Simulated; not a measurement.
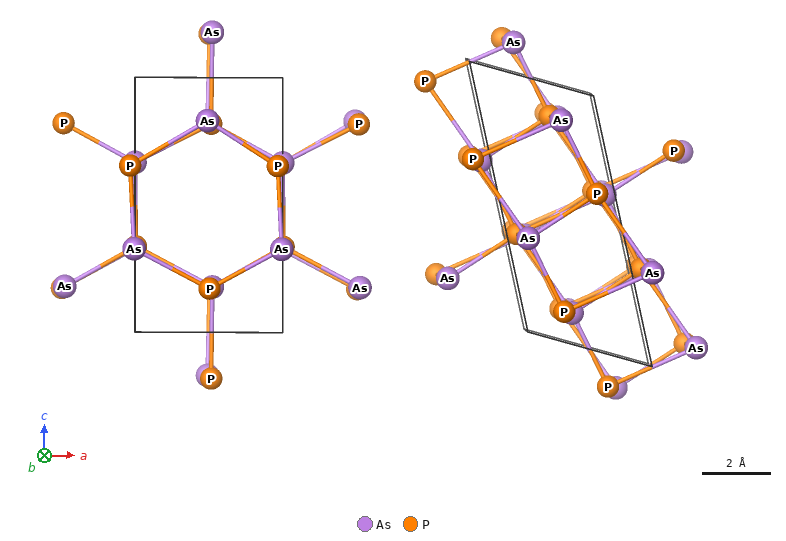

Two geometries of crystalline AsP (built on the BeO-186 type type), drawn at one scale. One is the start of a relaxation, the other its converged end. A ball-and-stick model of the cell of the calculation, reduced to other axes, seen along the b axis. Lengths and directions refer to the drawn axes.

These are results of DFT, PBEsol, plane waves, PAW, not measurements. Set-up: plane-wave cutoff 420 eV; k-point mesh 6 × 6 × 4; occupations fermi dirac; smearing width 0.05 eV; no spin polarisation; cell and atoms relaxed; force threshold 0.01 eV/Å; at most 120 steps.

Q: Which one is relaxed?

A: The right one is the relaxed one. Case: shaken. The largest move relative to the cell is that of an As atom, 0.59 Å roughly along [3 0 1]. Largest moves by element: As 0.59 Å, P 0.58 Å. Cell: a 4.370 → 3.819 Å (−12.6 %), b 5.281 → 5.285 Å (+0.1 %), c 7.539 → 8.192 Å (+8.7 %), α 90.3° → 88.2°, β 90.2° → 117.8°, γ 90.9° → 93.9°. Volume −16.1 %. Near-neighbour distances that change, for instance: As–P 5.112 → 2.427 Å, As–P 4.903 → 2.427 Å, As–P 5.172 → 2.872 Å, As–P 5.005 → 2.871 Å. New near contacts form: As–P (4.90 → 2.43 Å), As–P (5.11 → 2.43 Å). Among the angles between lasting bonds that change: P–As–P 118.7° → 96.6°, As–P–As 116.8° → 96.6°, P–As–P 115.4° → 96.6°. Within 0.06 Å the space group is P1 at the start and R3m at the end; at a tighter tolerance it can be lower. Over 24 accepted moves (28 points after the start) the energy falls by 252 meV per atom. Largest force component: 0.5 eV/Å at the start, 0.003 eV/Å at the end. Pressure: −0.81 GPa at the start and 0.01 GPa at the end. The line search rejected the trial steps at points 13, 15 of the run, counted from 0. The SCF was repeated twice at an unchanged geometry on a basis and grid sized afresh for the cell, which shifted the energy by 6.0 meV per atom at most. Cost: 15 min on 2 threads of Arm Neoverse V1 (shared host), peak memory 0.89 GiB.
